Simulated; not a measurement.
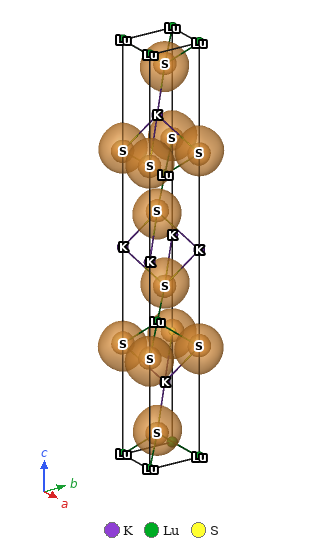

*KLuS2. Isosurface of the ELF at 0.75 (orange), seen slightly off an axis. Core shells and regions of very low density are left out. Sticks mark near contacts.*

Space group R-3m; a generated structure, not necessarily the stable one; built by placing these elements on a known structure type; not relaxed (largest force 0.4 eV/Å); computed pressure about 4 GPa in this cell.

Computed with an electronic-structure code, DFT PBE, scalar-relativistic, plane waves, PAW.

> Where are the electrons localised?

At this value the surface marks out six regions wrapped around S (the valence shell of each), counted in one cell of 12 atoms. Regions shared between cells count once.

Values along some short contacts:
Lu–S (2.66 Å): the ELF peaks at about 0.85 in the valence shell of S, 0.8 Å from its nucleus, and is about 0.30 at the midpoint. K–S (3.11 Å): the ELF peaks at about 0.85 in the valence shell of S, 0.9 Å from its nucleus, and drops to about 0.05 between the two atoms (an ionic contact with no shared pair).

> Metal or insulator at this level of theory?

It is gapped, with a Kohn–Sham gap of 2.3 eV at the computed k-points, an upper bound to the gap of this method.

Cost: the PBE single point behind this (4 atoms in its input) took 3.2 s on 4 threads of Intel Xeon Platinum 8488C (Sapphire Rapids), with a peak memory of 0.56 GiB. Command: `dft run input.yaml --threads 4 --pin off --max-ram 10240MiB --backend cpu --events-out ev --progress --plain --runs-dir out`. The host was shared, and the program was a development build.
